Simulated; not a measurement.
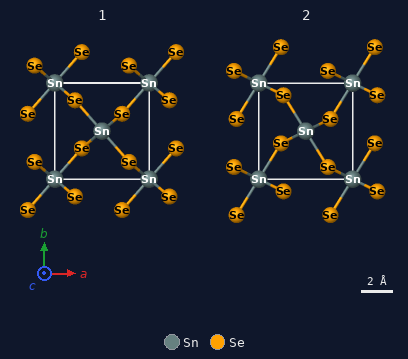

Two geometries of a crystal of SnSe$_{2}$ (built on the MgF2-58 type type), drawn at one scale. One is the start of a relaxation, the other its converged end. A ball-and-stick model of the cell of the calculation, seen along the c axis.

These are results of DFT, PBEsol, plane waves, PAW, not measurements. Set-up: plane-wave cutoff 420 eV; k-point mesh 4 × 4 × 6; occupations fermi dirac; smearing width 0.03 eV; no spin polarisation; cell and atoms relaxed; force threshold 0.01 eV/Å; at most 120 steps.

Q: Which of the two is the end point?

A: Structure 2 is the relaxed one. The largest moves relative to the cell, 0.46 Å, are those of Se atoms. Sn stays in place. The volume changes by −5.9 %, with a 6.251 → 6.213 Å (−0.6 %), b 6.373 → 6.365 Å (−0.1 %), c 4.162 → 3.944 Å (−5.2 %). Among the contacts that change: Se–Se 4.245 → 3.353 Å, Se–Sn 2.712 → 2.794 Å, Se–Sn 2.727 → 2.687 Å. Bond angles that change, for instance: Sn–Se–Sn 99.5° → 94.4°, Se–Sn–Se 80.5° → 85.6°, Se–Sn–Se 99.5° → 94.4°. The space group stays Pnnm (No. 58). Over 7 accepted moves (9 points after the start) the energy falls by 0.286 eV per cell of the calculation. The largest force component goes from 0.22 to 0.0018 eV/Å. The pressure goes from −1.30 to 0.00 GPa. The line search rejected the trial step at point 3 of the run, counted from 0. The SCF was repeated once at an unchanged geometry on a basis and grid sized afresh for the cell, which shifted the energy by 1.8 meV per cell of the calculation at most. The run took 55 s on 2 threads of AMD EPYC 7R13 Processor (Zen 3), on a shared host, peak memory 0.76 GiB.
